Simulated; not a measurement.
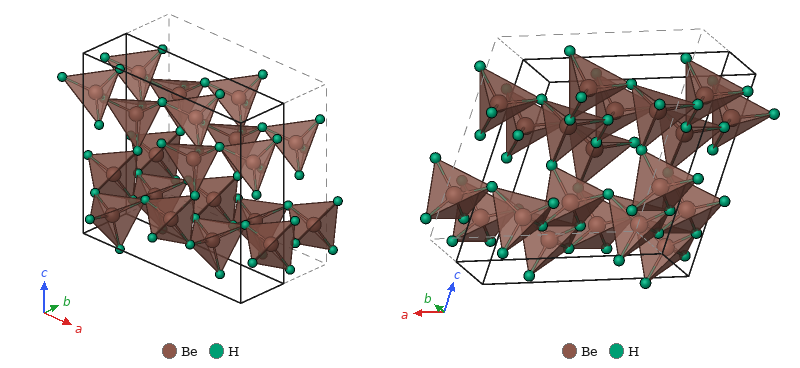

Polyhedra are drawn about Be (bonds: Be–H below 1.6 Å); other atoms are plain spheres. Two views of the same piece.

System BeH2 (space group Cc, No. 9); source of the atomic positions: the end point of a relaxation with the program, DFT PBE, scalar-relativistic, plane waves, PAW; the starting structure was generated, so it need not be a known form of this composition.

What figure surrounds each Be atom, and what does it share with the other drawn polyhedra?

Answer. Be: BeH4 tetrahedron, sharing corners with four neighbours.

How do these polyhedra hang together as a whole?

Answer. They form a three-dimensional framework of corner-sharing tetrahedra.

How far apart are the centres of linked polyhedra?

Answer. Centre to centre across a shared corner: 2.49 to 2.59 Å.

Cost: the PBE cell relaxation behind this (12 atoms in its input) needed 27 s of wall time on one thread of Arm Neoverse V1, with a peak memory of 0.4 GiB. The host was shared, and the program was a development build.
